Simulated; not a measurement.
System: LiH (wurtzite type before relaxing), space group P6_3/mmc (No. 194), 4 atoms in the cell, relaxed with r2SCAN; a = 3.256 Å, c = 4.068 Å (hexagonal axes). Starting point: PBE, built-in PAW set, no spin polarisation, no spin-orbit coupling, 6×6×4 k mesh, 420 eV cutoff, fixed occupations. Many-body step: G0W0 with empty bands 140, screening cutoff 140 eV and frequency treatment contour deformation.

In PBE the smallest gap over these k points is 1.83 eV, with direct gaps of 3.08 eV at Γ, 3.91 eV at K and 6.23 eV at H.

What does G0W0 give?

Over the k points that were corrected, the smallest gap goes from 1.83 eV in PBE (Γ to K) to 3.75 eV in G0W0 (Γ to K), a change of +1.92 eV (+104 %). Counted from the valence top, the lowest empty level moves by +2.07 eV at Γ, +1.92 eV at K and +1.99 eV at H; over the 8 points that were corrected the shifts run from +1.92 to +2.14 eV: a spread of 0.22 eV on a mean of 2.01 eV, so one scissor shift describes this level only roughly. Down to 5.2 eV under the top, the filled levels keep their spacing within a few percent.

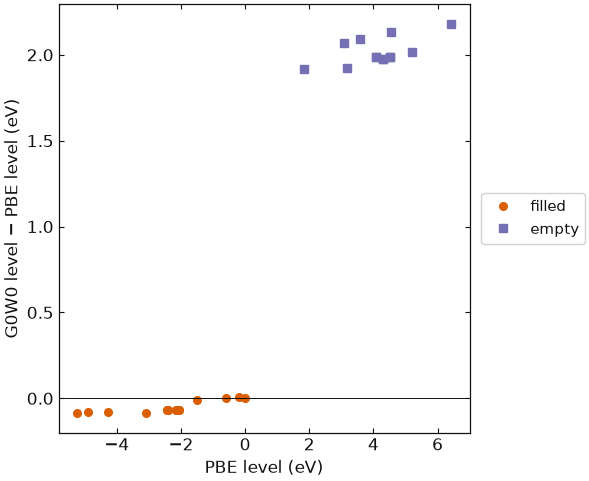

Change of each level from PBE to G0W0 against its PBE energy, both sets counted from their own valence top.

| k point | PBE direct gap (eV) | G0W0 direct gap (eV) |
| --- | --- | --- |
| Γ | 3.08 | 5.15 |
| K | 3.91 | 5.89 |
| H | 6.23 | 8.28 |

The k mesh is thin for GW. The usual form of LiH is rocksalt. Bands, cutoffs and mesh are finite, so these values aren't at the basis limit.

Cost: the run behind this (4 atoms in its input) needed 1.8 min of wall time on 2 threads (processor not recorded). Command: `dft run input.yaml --threads 2 --pin off --max-ram 3686MiB --backend cpu --events-out ev --progress --plain --runs-dir out`. The program was a development build.
